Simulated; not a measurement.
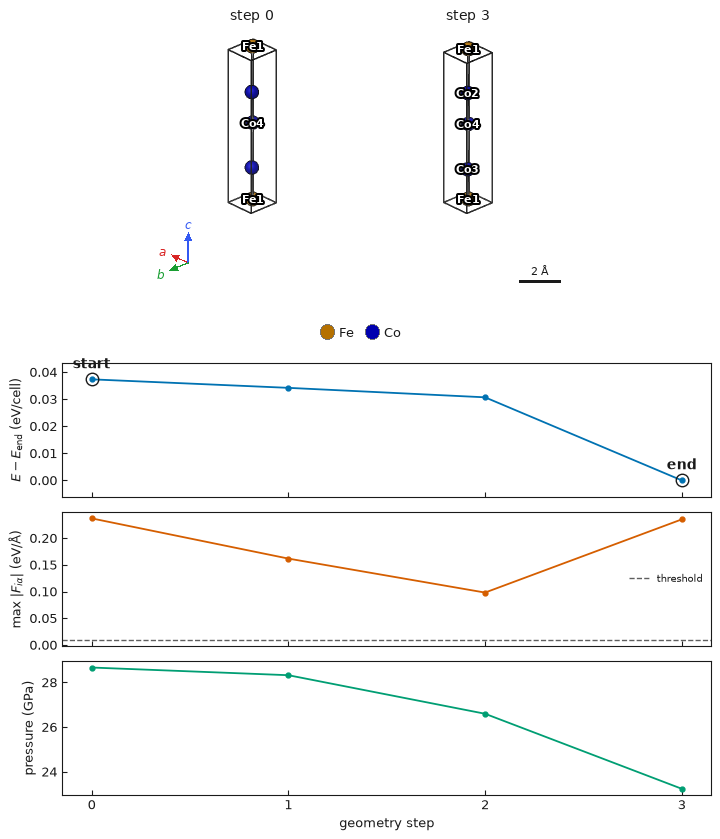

First and last geometry of a relaxation of a crystal of FeCo₃ (a generated structure, set up in P-6m2), with the history of the run. Style: ball-and-stick. Shown: the cell of the calculation, from a free direction.

Level of theory: DFT PBE, scalar-relativistic, plane waves, PAW. Set-up: plane-wave cutoff 420 eV; k-point mesh 24 × 24 × 6; occupations gaussian; smearing width 0.1 eV; collinear spin; cell relaxed at fixed volume; force threshold 0.01 eV/Å; at most 30 steps.

Read the history and describe the run.

Answer. The run was cut off at its time limit before it had confirmed the relaxation, so the last structure need not be the relaxed one. The largest moves relative to the cell, 0.055 Å, are those of Co2 and Co3. Co3 goes along −c. Fe stays in place. The drawn cell changes at constant volume: a = b 2.395 → 2.416 Å (+0.9 %), c 7.856 → 7.718 Å (−1.8 %). Among the contacts that change: Fe1–Co2 2.421 → 2.355 Å, Co2–Co4 2.383 → 2.407 Å, Fe1–Fe1 2.395 → 2.416 Å, Co2–Co2 2.395 → 2.416 Å. The space group stays P-6m2 (No. 187). Over 3 geometry steps the energy falls by 37.3 meV per cell of the calculation. Largest force component: 0.24 eV/Å at the start, 0.24 eV/Å at the end. The pressure goes from 28.67 to 23.24 GPa. Cost: 110 s on 4 threads of Intel(R) Xeon(R) 6975P-C (Granite Rapids), with other jobs on the host, peak memory 1.2 GiB.
